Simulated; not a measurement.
System: BeTe, space group F-43m (No. 216) (cell built by us, not taken from a database).

The given structure:
```xyz
2
Lattice="0.0000 2.7784 2.7784 2.7784 0.0000 2.7784 2.7784 2.7784 0.0000" Properties=species:S:1:pos:R:3 pbc="T T T"
Be    0.0000    0.0000    0.0000
Te    1.3892    1.3892    1.3892
```

Method: proper piezoelectric stress tensor of an insulator from Berry phases at small strains, Voigt columns xx yy zz yz xz xy, Cartesian axes of the cell vectors; plane waves with PAW datasets, Γ-centred k mesh. Level: LDA, no spin polarisation.

wave cutoff 420 eV; k mesh 8×8×8; occupations fixed; pressure −0.1 GPa; ions relaxed; strain amplitude 0.002.

Predict the piezoelectric tensor e in Voigt notation.

The largest components, equal in size at 0.174 C/m², are e14, e25 and e36. Three components exceed 1 % of the largest: e14 = −0.174, e25 = −0.174, e36 = −0.174 C/m².

|  | xx | yy | zz | yz | xz | xy |
| --- | --- | --- | --- | --- | --- | --- |
| x | 0.000 | 0.000 | 0.000 | −0.174 | 0.000 | 0.000 |
| y | 0.000 | 0.000 | 0.000 | 0.000 | −0.174 | 0.000 |
| z | 0.000 | 0.000 | 0.000 | 0.000 | 0.000 | −0.174 |

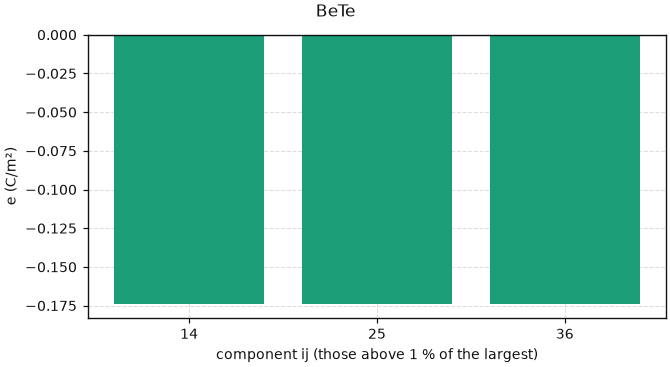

Run time: the LDA elastic-constant run behind this (2 atoms in its input) took 1.8 min of wall time on one thread of Arm Neoverse N1, with a peak memory of 0.47 GiB. Command: `dft run input.yaml --threads 1 --pin off --max-ram 1228MiB --backend cpu --events-out ev --progress --plain --runs-dir out`. The host was shared, and the program was a development build.
